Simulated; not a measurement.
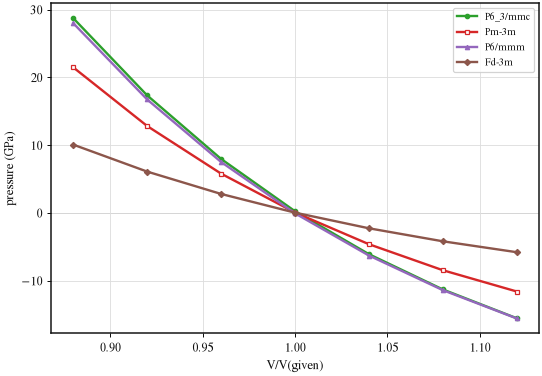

Computed with an electronic-structure code: plane-wave DFT, scalar-relativistic PAW made under PBE with cores redone for the functional, no dispersion; the given relaxed cell is scaled uniformly, energy at zero smearing counts from the unscaled cell, pressure at the given Fermi-Dirac smearing is positive in compression. Level: BLYP, no spin polarisation.

- wave cutoff: 420 eV
- smearing width: 0.1 eV

**Figure.** Pressure against V/V(given), with one curve for each structure, for Ta.

Settings that differ: P6_3/mmc: k mesh 14×14×7; Pm-3m: k mesh 13×13×13; P6/mmm: k mesh 8×8×13; Fd-3m: k mesh 10×10×10; V(given) differs: P6_3/mmc 19.36 Å³/atom, Pm-3m 21.44 Å³/atom, P6/mmm 19.26 Å³/atom, Fd-3m 29.87 Å³/atom.

The fitted equilibrium volumes, smallest first, are P6/mmm 19.23, P6_3/mmc 19.36, Pm-3m 21.41, Fd-3m 29.82 Å³/atom. The fitted bulk moduli, smallest first, are Fd-3m 64, Pm-3m 130, P6/mmm 172, P6_3/mmc 174 GPa. For P6_3/mmc, the pressure falls from 28.74 GPa at V/V(given) 0.88 to −15.56 GPa at 1.12, and changes sign near 1.00. For Pm-3m, the pressure falls from 21.48 GPa at V/V(given) 0.88 to −11.61 GPa at 1.12, and changes sign near 1.00. For P6/mmm, the pressure falls from 28.00 GPa at V/V(given) 0.88 to −15.59 GPa at 1.12, and changes sign near 1.00.

Run times: 28 timed runs behind this (BLYP equation of state) needed 0.67 to 2.1 s of wall time each (median 1.2 s), on 2 threads of various Arm Neoverse and Intel Xeon processors. The hosts were shared, so the times are rough. The program was a development build.
